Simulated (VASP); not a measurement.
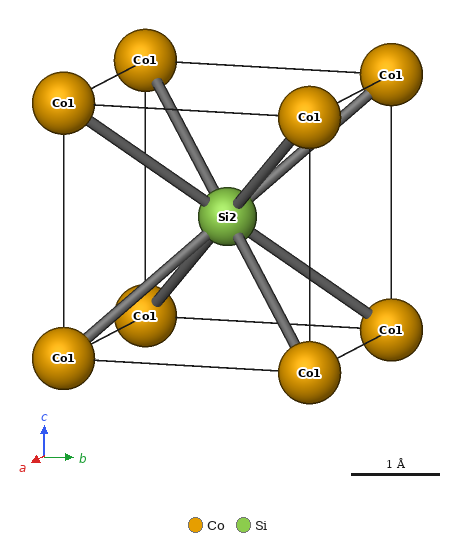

Figure 1. The starting structure (ball-and-stick view of the cell of the calculation, seen slightly off an axis; atoms are numbered from 1 in the order of the input). Near neighbours in the crystal (not all of them lie inside the picture): Co has 8 Si at 2.56 Å; Si has 8 Co at 2.56 Å.

## Geometry relaxation of CoSi (part 1 of 3)

The run: geometry relaxation of CoSi (Pm-3m, 2 atoms in the cell). Method and program: Kohn-Sham DFT of a periodic cell, PBE, VASP PAW PBE potentials, recommended, spin-polarised (VASP 6.6.1).

The structure was made by swapping elements on the sites of another compound; it need not be a known phase.

## OSZICAR
```
N       E                     dE             d eps       ncg     rms          rms(c)
DAV:   1     0.415915076008E+02    0.41592E+02   -0.54896E+03   896   0.116E+03
DAV:   2    -0.123451137726E+02   -0.53937E+02   -0.51037E+02   883   0.202E+02
DAV:   3    -0.142989885633E+02   -0.19539E+01   -0.18568E+01  1049   0.452E+01
DAV:   4    -0.143397903789E+02   -0.40802E-01   -0.40711E-01  1025   0.591E+00
DAV:   5    -0.143409164612E+02   -0.11261E-02   -0.11260E-02  1069   0.110E+00    0.131E+01
RMM:   6    -0.193353058576E+02   -0.49944E+01   -0.29773E+01   888   0.812E+01    0.248E+01
RMM:   7    -0.128920554371E+02    0.64433E+01   -0.99947E+00   880   0.471E+01    0.190E+00
RMM:   8    -0.129229276253E+02   -0.30872E-01   -0.23307E-01   880   0.480E+00    0.114E+00
RMM:   9    -0.129230600259E+02   -0.13240E-03   -0.64263E-02   881   0.235E+00    0.526E-01
RMM:  10    -0.129223666041E+02    0.69342E-03   -0.75588E-03   895   0.758E-01    0.295E-01
RMM:  11    -0.129217762734E+02    0.59033E-03   -0.12576E-03   854   0.371E-01    0.172E-01
RMM:  12    -0.129218489762E+02   -0.72703E-04   -0.34470E-04   699   0.194E-01
   1 F= -.12921849E+02 E0= -.12917862E+02  d E =-.129218E+02  mag=     0.8918
       N       E                     dE             d eps       ncg     rms          rms(c)
DAV:   1    -0.254352541482E+02   -0.12513E+02   -0.15150E+02  1011   0.216E+02    0.361E+01
RMM:   2    -0.311053010740E+02   -0.56700E+01   -0.13266E+02   920   0.208E+02    0.445E+01
RMM:   3    -0.124069636041E+02    0.18698E+02   -0.52648E+01   888   0.102E+02    0.108E+01
RMM:   4    -0.124200906909E+02   -0.13127E-01   -0.27999E+00   890   0.226E+01    0.824E+00
RMM:   5    -0.122694754473E+02    0.15062E+00   -0.62690E-01   897   0.670E+00    0.395E+00
RMM:   6    -0.122800491593E+02   -0.10574E-01   -0.12678E-01   903   0.368E+00    0.123E+00
RMM:   7    -0.122805006139E+02   -0.45145E-03   -0.26840E-02  1003   0.163E+00    0.126E+00
RMM:   8    -0.122812048683E+02   -0.70425E-03   -0.63464E-03   889   0.128E+00    0.382E-01
RMM:   9    -0.122802828318E+02    0.92204E-03   -0.21191E-03   922   0.638E-01    0.723E-02
RMM:  10    -0.122803457578E+02   -0.62926E-04   -0.74376E-04   803   0.225E-01
   2 F= -.12280346E+02 E0= -.12271148E+02  d E =0.641503E+00  mag=     0.2651
       N       E                     dE             d eps       ncg     rms          rms(c)
DAV:   1    -0.166736378498E+02   -0.43934E+01   -0.56527E+01  1022   0.135E+02    0.160E+01
RMM:   2    -0.211126897201E+02   -0.44391E+01   -0.20846E+01   880   0.566E+01    0.240E+01
RMM:   3    -0.134326034135E+02    0.76801E+01   -0.98474E+00   880   0.546E+01    0.585E+00
RMM:   4    -0.132777224213E+02    0.15488E+00   -0.34097E-01   885   0.750E+00    0.295E+00
RMM:   5    -0.132603428257E+02    0.17380E-01   -0.10388E-01   886   0.399E+00    0.190E+00
RMM:   6    -0.132322516689E+02    0.28091E-01   -0.34198E-02   892   0.242E+00    0.602E-01
RMM:   7    -0.132300880018E+02    0.21637E-02   -0.15965E-02   906   0.102E+00    0.186E-01
RMM:   8    -0.132305007516E+02   -0.41275E-03   -0.47438E-03   971   0.624E-01    0.759E-02
RMM:   9    -0.132305958736E+02   -0.95122E-04   -0.46839E-04   698   0.196E-01
   3 F= -.13230596E+02 E0= -.13219504E+02  d E =-.308747E+00  mag=    -0.0478
       N       E                     dE             d eps       ncg     rms          rms(c)
DAV:   1    -0.136539397714E+02   -0.42344E+00   -0.47354E+00   970   0.389E+01    0.584E+00
RMM:   2    -0.143362347899E+02   -0.68230E+00   -0.45538E+00   880   0.315E+01    0.813E+00
RMM:   3    -0.132860994051E+02    0.10501E+01   -0.16808E+00   880   0.205E+01    0.114E+00
RMM:   4    -0.132801798818E+02    0.59195E-02   -0.28694E-02   884   0.128E+00    0.299E-01
RMM:   5    -0.132800482140E+02    0.13167E-03   -0.66948E-03   886   0.818E-01    0.295E-01
RMM:   6    -0.132803799491E+02   -0.33174E-03   -0.14473E-03   867   0.489E-01    0.263E-01
RMM:   7    -0.132801086610E+02    0.27129E-03   -0.34472E-04   710   0.199E-01    0.266E-01
RMM:   8    -0.132798710735E+02    0.23759E-03   -0.88987E-05   571   0.122E-01    0.239E-01
RMM:   9    -0.132788256159E+02    0.10455E-02   -0.18562E-03   860   0.493E-01    0.189E-01
RMM:  10    -0.132784334565E+02    0.39216E-03   -0.61090E-04   729   0.284E-01    0.972E-02
RMM:  11    -0.132784012777E+02    0.32179E-04   -0.18338E-04   573   0.162E-01
   4 F= -.13278401E+02 E0= -.13268676E+02  d E =-.356552E+00  mag=     0.0034
       N       E                     dE             d eps       ncg     rms          rms(c)
DAV:   1    -0.132872527620E+02   -0.88193E-02   -0.94980E-02   995   0.560E+00    0.758E-01
RMM:   2    -0.132964409109E+02   -0.91881E-02   -0.68930E-02   880   0.375E+00    0.103E+00
RMM:   3    -0.132806219089E+02    0.15819E-01   -0.25911E-02   880   0.264E+00    0.186E-01
RMM:   4    -0.132803972521E+02    0.22466E-03   -0.59051E-04   846   0.287E-01    0.576E-02
RMM:   5    -0.132803637762E+02    0.33476E-04   -0.20514E-04   626   0.195E-01
   5 F= -.13280364E+02 E0= -.13270772E+02  d E =-.358515E+00  mag=     0.0067
       N       E                     dE             d eps       ncg     rms          rms(c)
DAV:   1    -0.136399630839E+02   -0.35957E+00   -0.50936E+00   962   0.411E+01    0.583E+00
RMM:   2    -0.140900049268E+02   -0.45004E+00   -0.40300E+00   884   0.298E+01    0.709E+00
RMM:   3    -0.132648354691E+02    0.82517E+00   -0.14222E+00   880   0.191E+01    0.129E+00
RMM:   4    -0.132543158795E+02    0.10520E-01   -0.22315E-02   884   0.143E+00    0.259E-01
RMM:   5    -0.132537780869E+02    0.53779E-03   -0.95031E-03   882   0.124E+00    0.229E-01
RMM:   6    -0.132533901573E+02    0.38793E-03   -0.25657E-03   882   0.731E-01    0.983E-02
RMM:   7    -0.132534046708E+02   -0.14513E-04   -0.52688E-04   763   0.278E-01
   6 F= -.13253405E+02 E0= -.13244851E+02  d E =-.331556E+00  mag=     0.0157
       N       E                     dE             d eps       ncg     rms          rms(c)
DAV:   1    -0.135490186255E+02   -0.29563E+00   -0.35057E+00   968   0.344E+01    0.468E+00
RMM:   2    -0.139579126029E+02   -0.40889E+00   -0.24055E+00   880   0.214E+01    0.715E+00
RMM:   3    -0.132909969449E+02    0.66692E+00   -0.97481E-01   880   0.167E+01    0.124E+00
RMM:   4    -0.132814005832E+02    0.95964E-02   -0.18527E-02   884   0.166E+00    0.239E-01
RMM:   5    -0.132812519188E+02    0.14866E-03   -0.57780E-03   878   0.101E+00    0.216E-01
RMM:   6    -0.132809208138E+02    0.33110E-03   -0.15525E-03   861   0.493E-01    0.452E-02
RMM:   7    -0.132809678639E+02   -0.47050E-04   -0.40061E-04   688   0.201E-01
   7 F= -.13280968E+02 E0= -.13271577E+02  d E =-.359119E+00  mag=     0.0188
```

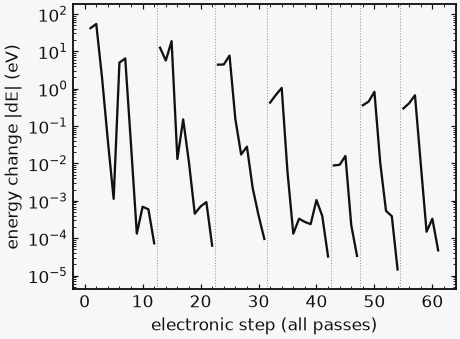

Figure 2. Convergence of the self-consistent field: energy change |dE| against the electronic step. Each stretch between dotted lines is the SCF of one geometry step of a relaxation. The 7 ionic steps take 5 to 12 electronic steps each. The density is held fixed in the first few steps, and dE rises again when its update begins.

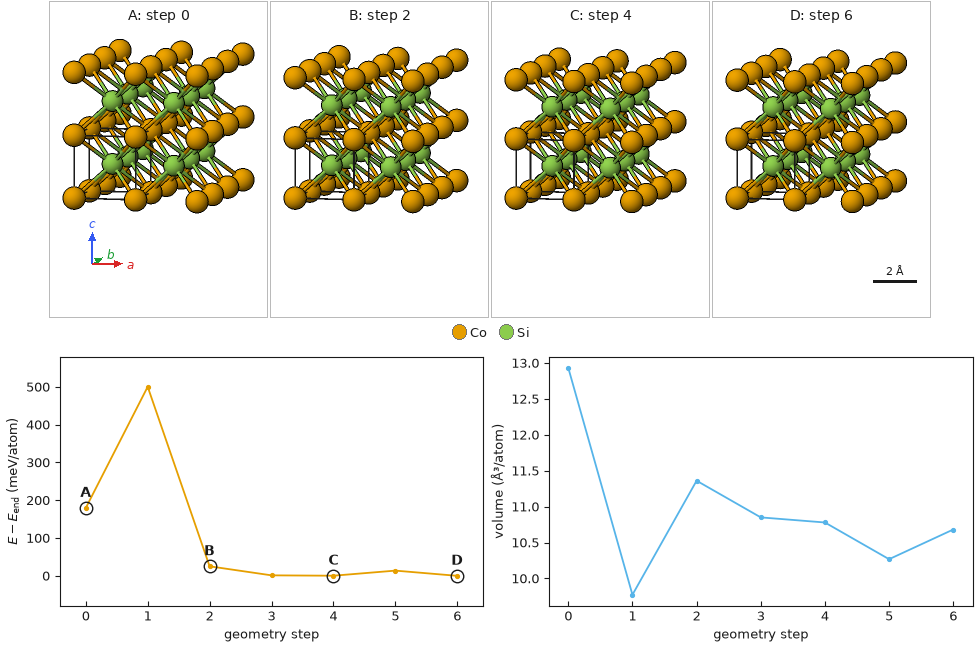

Figure 3. Frames of the relaxation (ball-and-stick view of the cell of the calculation, repeated 2 × 3 × 2, seen slightly off an axis) above the curves, on which the letters mark them (steps are counted from 0).

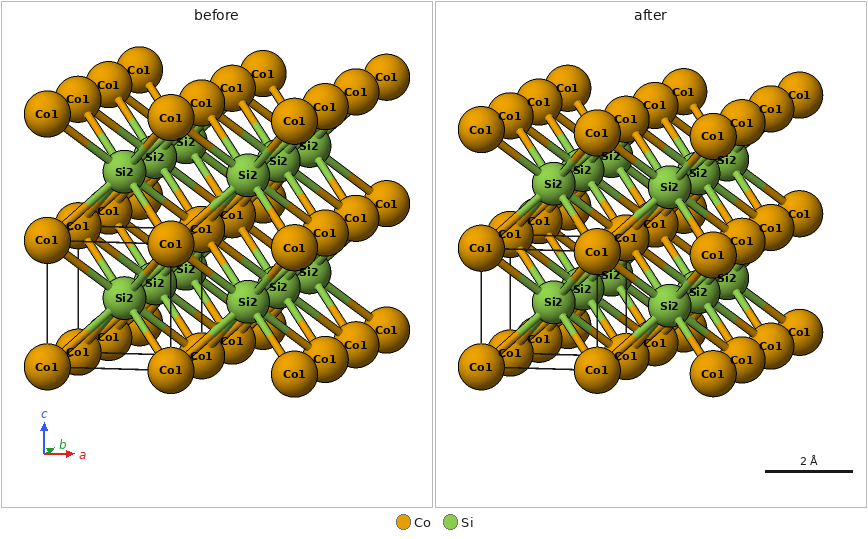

Figure 4. Before (left) and after (right) the relaxation, at one scale (ball-and-stick view of the cell of the calculation, repeated 2 × 3 × 2, seen slightly off an axis). Over 6 geometry steps the energy falls by 180 meV per atom. All forces vanish by symmetry, so only the cell relaxes. No atom moves by more than 0.005 Å relative to the cell. The drawn cell changes as follows: a = b = c 2.957 → 2.775 Å (−6.2 %); the volume changes by −17.4 %. Among the contacts that change: Co1–Si2 2.561 → 2.403 Å. The space group stays Pm-3m (No. 221). (Atoms are counted from 1 in the order of the input.)

## Parts of OUTCAR
```
SYSTEM = CoSi
   PREC = Normal
   ENCUT = 520
   EDIFF = 1E-4
   ISMEAR = 0
   LREAL = .False.
   LASPH = .True.
   NELM = 60
   ISIF = 3
   ISPIN = 2
   LORBIT = 11
   GGA = PE
   IBRION = 2
   NSW = 24
   EDIFFG = -0.08

 ion  position               nearest neighbor table
   1  0.000  0.000  0.000-   2 2.56   2 2.56   2 2.56   2 2.56   2 2.56   2 2.56   2 2.56   2 2.56

   2  0.500  0.500  0.500-   1 2.56   1 2.56   1 2.56   1 2.56   1 2.56   1 2.56   1 2.56   1 2.56

  LATTYP: Found a simple cubic cell.
 ALAT       =     2.9573307900

  Lattice vectors:

 A1 = (   2.9573307900,   0.0000000000,   0.0000000000)
 A2 = (   0.0000000000,   2.9573307900,   0.0000000000)
 A3 = (   0.0000000000,   0.0000000000,   2.9573307900)

Analysis of symmetry for initial positions (statically):
=====================================================================
 Subroutine PRICEL returns:
 Original cell was already a primitive cell.

 Routine SETGRP: Setting up the symmetry group for a
 simple cubic supercell.

 Subroutine GETGRP returns: Found 48 space group operations
 (whereof 48 operations were pure point group operations)
 out of a pool of 48 trial point group operations.

The static configuration has the point symmetry O_h .

Analysis of symmetry for dynamics (positions and initial velocities):
=====================================================================
 Subroutine PRICEL returns:
 Original cell was already a primitive cell.

 Routine SETGRP: Setting up the symmetry group for a
 simple cubic supercell.

 Subroutine GETGRP returns: Found 48 space group operations
 (whereof 48 operations were pure point group operations)
 out of a pool of 48 trial point group operations.

The dynamic configuration has the point symmetry O_h .

Analysis of structural, dynamic, and magnetic symmetry:
=====================================================================
 Subroutine PRICEL returns:
 Original cell was already a primitive cell.

 Routine SETGRP: Setting up the symmetry group for a
 simple cubic supercell.

 Subroutine GETGRP returns: Found 48 space group operations
 (whereof 48 operations were pure point group operations)
 out of a pool of 48 trial point group operations.

The overall configuration has the point symmetry O_h .

 Subroutine INISYM returns: Found 48 space group operations
 (whereof 48 operations are pure point group operations),
 and found     1 'primitive' translations

----------------------------------------------------------------------------------------

                                     Primitive cell

  volume of cell :      25.8642

  direct lattice vectors                    reciprocal lattice vectors
     2.957330790  0.000000000  0.000000000     0.338142762  0.000000000  0.000000000
     0.000000000  2.957330790  0.000000000     0.000000000  0.338142762  0.000000000
     0.000000000  0.000000000  2.957330790     0.000000000  0.000000000  0.338142762

  length of vectors
     2.957330790  2.957330790  2.957330790     0.338142762  0.338142762  0.338142762

  position of ions in fractional coordinates (direct lattice)
     0.000000000  0.000000000  0.000000000
     0.500000000  0.500000000  0.500000000

  ion indices of the primitive-cell ions
   primitive index   ion index
                 1           1
                 2           2

----------------------------------------------------------------------------------------

 KPOINTS: regular mesh

Automatic generation of k-mesh.
 Grid dimensions read from file:
 generate k-points for:    7    7    7

 Generating k-lattice:

  Cartesian coordinates                     Fractional coordinates (reciprocal lattice)
     0.048306109  0.000000000  0.000000000     0.142857143  0.000000000  0.000000000
     0.000000000  0.048306109  0.000000000     0.000000000  0.142857143  0.000000000
     0.000000000  0.000000000  0.048306109     0.000000000  0.000000000  0.142857143

  Length of vectors
     0.048306109  0.048306109  0.048306109

  Shift w.r.t. Gamma in fractional coordinates (k-lattice)
     0.000000000  0.000000000  0.000000000

 Subroutine IBZKPT returns following result:
 ===========================================

 Found     20 irreducible k-points:

 Following reciprocal coordinates:
            Coordinates               Weight
  0.000000  0.000000  0.000000      1.000000
  0.142857  0.000000  0.000000      6.000000
  0.285714  0.000000  0.000000      6.000000
  0.428571  0.000000  0.000000      6.000000
  0.142857  0.142857  0.000000     12.000000
  0.285714  0.142857  0.000000     24.000000
  0.428571  0.142857  0.000000     24.000000
  0.285714  0.285714  0.000000     12.000000
  0.428571  0.285714  0.000000     24.000000
  0.428571  0.428571  0.000000     12.000000
  0.142857  0.142857  0.142857      8.000000
  0.285714  0.142857  0.142857     24.000000
  0.428571  0.142857  0.142857     24.000000
  0.285714  0.285714  0.142857     24.000000
  0.428571  0.285714  0.142857     48.000000
  0.428571  0.428571  0.142857     24.000000
  0.285714  0.285714  0.285714      8.000000
  0.428571  0.285714  0.285714     24.000000
  0.428571  0.428571  0.285714     24.000000
  0.428571  0.428571  0.428571      8.000000
```

The PBE cell relaxation behind this (2 atoms in its input) took 15 s on one MPI rank of Intel Xeon 6975P-C (Granite Rapids). Command: `mpirun -np 1 vasp_std > vasp.out`. The host was shared with other jobs.
